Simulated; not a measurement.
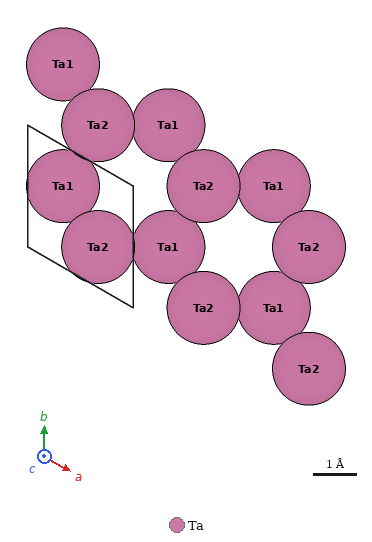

Figure 1. The input geometry of the first run (spheres-only view of the cell of the calculation, repeated 3 × 2 × 1, along the c axis; atoms are numbered from 1 in the order of the input).

## What a change does: single-point calculation on Ta

System: Ta (P6₃/mmc, 2 atoms in the cell).
Method of the first run: DFT, revPBE, plane waves (420 eV) with PAW, scalar-relativistic, no spin polarisation.

Text and figures count atoms from 1; the logs count them from 0 in places.

### Input, the first run
```yaml
crystal:
  lattice:
    - [2.8322569653, 0.0, 0.0]
    - [-1.4161284827, 2.452806482, 0.0]
    - [0.0, 0.0, 5.0269251603]
  atoms:
    - { symbol: Ta, position: [0.3333333333, 0.6666666667, 0.25] }
    - { symbol: Ta, position: [0.6666666667, 0.3333333333, 0.75] }
hamiltonian:
  xc: revpbe
  pseudopotentials:
    kind: paw
    paw:
      Ta: "pseudopotentials/Ta.paw"
basis:
  ecutwfc: 420
  fft_grid_basis: typed
kpoints:
  mp_grid: { grid: [14, 14, 7], shift: [0, 0, 0] }
magnetization:
  spin_polarized: false
scf:
  occupations: { method: fermi_dirac, width: 0.1 }
  lower_state_search: "off"
output:
  stress: true
```

Hardware: 2 threads of an x86-64 CPU, shared host.

### Output, shortened to warnings, some set-up lines, iterations and results (the first run)
```
Basis set: ecut = 420 eV, 677 PW (Γ)
Symmetry: 24 space group operations
k-points: 96 of 1372
Initial density: superposition of atomic densities (neutral atoms: chi_scale 0, normalization atom), corrected by the library's trained network
[...]
SCF iter   1: F=—  HF=-19881.704034 eV  |F-HF|=—  |Δ(HF+E_count)|=         —  Δρ=6.32e-3  dr2=9.58e-3  ethr=1.77e-3  ⟨swp⟩=5.1  Hψ=7272  notcnv=0
SCF iter   2: F=—  HF=-19881.702551 eV  |F-HF|=—  |Δ(HF+E_count)|=   1.48e-3  Δρ=3.88e-3  dr2=4.11e-3  ethr=3.68e-5  ⟨swp⟩=1.4  Hψ=2499  notcnv=0
SCF iter   3: F=—  HF=-19881.701603 eV  |F-HF|=—  |Δ(HF+E_count)|=   9.48e-4  Δρ=4.74e-4  dr2=4.06e-5  ethr=1.58e-5  ⟨swp⟩=2.0  Hψ=2111  notcnv=0
SCF iter   4: F=—  HF=-19881.701598 eV  |F-HF|=—  |Δ(HF+E_count)|=   5.16e-6  Δρ=1.06e-4  dr2=2.55e-6  ethr=1.56e-7  ⟨swp⟩=2.3  Hψ=2945  notcnv=0
SCF iter   5: F=-19881.701598 eV  HF=-19881.701598 eV  |F-HF|=1.43e-8  |Δ(HF+E_count)|=   1.85e-8  Δρ=2.35e-5  dr2=7.71e-8  ethr=9.81e-9  ⟨swp⟩=1.8  Hψ=2017  notcnv=0
SCF iter   6: F=-19881.701598 eV  HF=-19881.701598 eV  |F-HF|=3.78e-10  |Δ(HF+E_count)|=   2.21e-8  Δρ=3.77e-6  dr2=2.47e-9  ethr=2.97e-10  ⟨swp⟩=2.2  Hψ=5703  notcnv=0
SCF 1 converged in 6 iterations: F = -19881.701598 eV  dr2 = 2.47e-9
SCF converged after 6 iterations
Free energy (F): -19881.701598 eV
Harris-Foulkes:  -19881.701598 eV  (|F-HF|=3.78e-10)
Internal energy: -19881.623086 eV  (E = F + TS)
E sigma→0 (E₀):  -19881.662342 eV
Entropy (-TS):   -0.078512 eV (-39.256 meV/atom)
Fermi energy:    19.804664 eV
--- Per-component energies (eV) ---
  E_band       = -185.991099
  E_kinetic    = 736.179198
  E_local      = -1065.364460  (includes V_loc(G=0)·N_el)
  E_nonlocal   = 29.555512
  E_hartree    = 374.301568
  E_xc         = -438.622331
  E_vxc        = -409.622052  (∫ρ·V_xc dr)
  E_paw        = -16811.255155  (= ΣΔE_a)
  E_vpaw       = -225.341754  (= ΣTr[D̂ρ^β])
  E_aug_tail   = 0.000301  (compensation charges beyond the density's cutoff)
  E_ewald      = -2706.379176
  E_core_change = -0.038542  (= ΣΔE_core)
  E_smearing   = -0.078512  (= −TS)
  E_closure    = 0.000000  (closes the sum)
  Σ components = -19881.701598   (vs F -19881.701598, Δ=0.00e0)
--- Stress (GPa, compression-positive) ---
       18.926615      -0.000000       0.000000
       -0.000000      18.926615       0.000000
        0.000000       0.000000      16.670690
  P = ⅓ Tr σ = 18.1746 GPa (181.746 kbar)
```

The input of the second run differs as follows (lines with − go, lines with + come):
```diff
-    - [2.8322569653, 0.0, 0.0]
-    - [-1.4161284827, 2.452806482, 0.0]
-    - [0.0, 0.0, 5.0269251603]
+    - [2.7906000765, 0.0, 0.0]
+    - [-1.3953000383, 2.416730558, 0.0]
+    - [0.0, 0.0, 4.9529890501]
```

Predict how the results change.

With the same functional and potentials, the second run lies 113.4 meV per atom higher. The pressure goes from 18.17 to 30.07 GPa. The volume per atom goes from 17.46 to 16.70 Å³. The cell is scaled evenly with the atoms at fixed fractional positions, so −ΔP/Δ ln V estimates the bulk modulus midway between the two volumes: about 270 GPa. The number of SCF iterations is the same.

### Output, shortened to warnings, some set-up lines, iterations and results (the second run)
```
Basis set: ecut = 420 eV, 677 PW (Γ)
Symmetry: 24 space group operations
k-points: 96 of 1372
Initial density: superposition of atomic densities (neutral atoms: chi_scale 0, normalization atom), corrected by the library's trained network
[...]
SCF iter   1: F=—  HF=-19881.478029 eV  |F-HF|=—  |Δ(HF+E_count)|=         —  Δρ=6.75e-3  dr2=1.07e-2  ethr=1.77e-3  ⟨swp⟩=5.2  Hψ=7345  notcnv=0
SCF iter   2: F=—  HF=-19881.475909 eV  |F-HF|=—  |Δ(HF+E_count)|=   2.12e-3  Δρ=4.14e-3  dr2=4.51e-3  ethr=4.12e-5  ⟨swp⟩=1.2  Hψ=2447  notcnv=0
SCF iter   3: F=—  HF=-19881.474774 eV  |F-HF|=—  |Δ(HF+E_count)|=   1.13e-3  Δρ=4.71e-4  dr2=4.03e-5  ethr=1.74e-5  ⟨swp⟩=2.0  Hψ=2106  notcnv=0
SCF iter   4: F=—  HF=-19881.474768 eV  |F-HF|=—  |Δ(HF+E_count)|=   6.33e-6  Δρ=9.69e-5  dr2=1.85e-6  ethr=1.55e-7  ⟨swp⟩=2.2  Hψ=2940  notcnv=0
SCF iter   5: F=-19881.474768 eV  HF=-19881.474768 eV  |F-HF|=6.17e-9  |Δ(HF+E_count)|=   3.83e-8  Δρ=2.46e-5  dr2=8.38e-8  ethr=7.12e-9  ⟨swp⟩=2.1  Hψ=2126  notcnv=0
SCF iter   6: F=-19881.474768 eV  HF=-19881.474768 eV  |F-HF|=1.16e-10  |Δ(HF+E_count)|=   1.42e-8  Δρ=3.17e-6  dr2=1.75e-9  ethr=3.22e-10  ⟨swp⟩=2.0  Hψ=5524  notcnv=0
SCF 1 converged in 6 iterations: F = -19881.474768 eV  dr2 = 1.75e-9
SCF converged after 6 iterations
Free energy (F): -19881.474768 eV
Harris-Foulkes:  -19881.474768 eV  (|F-HF|=1.16e-10)
Internal energy: -19881.399408 eV  (E = F + TS)
E sigma→0 (E₀):  -19881.437088 eV
Entropy (-TS):   -0.075360 eV (-37.680 meV/atom)
Fermi energy:    20.804946 eV
--- Per-component energies (eV) ---
  E_band       = -159.588022
  E_kinetic    = 739.901873
  E_local      = -1014.123640  (includes V_loc(G=0)·N_el)
  E_nonlocal   = 30.708005
  E_hartree    = 360.672347
  E_xc         = -439.839855
  E_vxc        = -411.273667  (∫ρ·V_xc dr)
  E_paw        = -16811.901063  (= ΣΔE_a)
  E_vpaw       = -226.145015  (= ΣTr[D̂ρ^β])
  E_aug_tail   = 0.000318  (compensation charges beyond the density's cutoff)
  E_ewald      = -2746.778851
  E_core_change = -0.038542  (= ΣΔE_core)
  E_smearing   = -0.075360  (= −TS)
  E_closure    = 0.000000  (closes the sum)
  Σ components = -19881.474768   (vs F -19881.474768, Δ=0.00e0)
--- Stress (GPa, compression-positive) ---
       31.088577       0.000000      -0.000000
        0.000000      31.088577       0.000000
       -0.000000       0.000000      28.038307
  P = ⅓ Tr σ = 30.0718 GPa (300.718 kbar)
```

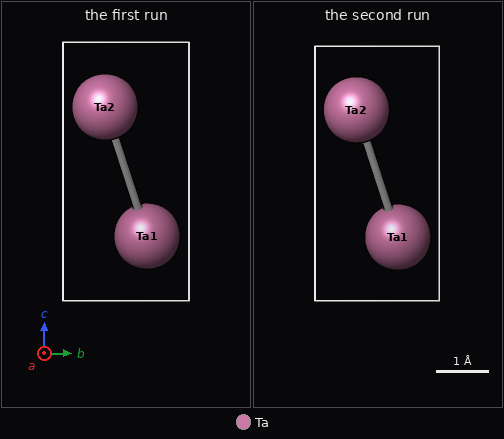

Figure 2. The two input geometries at one scale (ball-and-stick view of the cell of the calculation, along the a axis). No atom moves by more than 0.005 Å relative to the cell. The drawn cell changes as follows: a = b 2.832 → 2.791 Å (−1.5 %), c 5.027 → 4.953 Å (−1.5 %); the volume changes by −4.3 %. Among the contacts that change: Ta1–Ta2 2.999 → 2.954 Å, Ta1–Ta1 2.832 → 2.791 Å.

### The two runs side by side

| quantity | the first run | the second run |
| --- | --- | --- |
| outcome | converged | converged |
| free energy per atom (eV) | −9940.8508 | −9940.7374 |
| energy per atom, smearing taken to zero (eV) | −9940.8312 | −9940.7185 |
| pressure (GPa) | 18.17 | 30.07 |
| volume per atom (Å³) | 17.46 | 16.70 |
| SCF iterations | 6 | 6 |
| irreducible k-points | 96 | 96 |
| plane waves at Γ | 677 | 677 |
| wall time (shared host) | 0.87 s | 1.1 s |

For both runs: Spin–orbit coupling is left out, which matters for Ta. For the first run: The cell is under a pressure of 18.2 GPa at this level, so it is not at its volume of zero pressure. For the second run: The cell is under a pressure of 30 GPa at this level, so it is not at its volume of zero pressure.
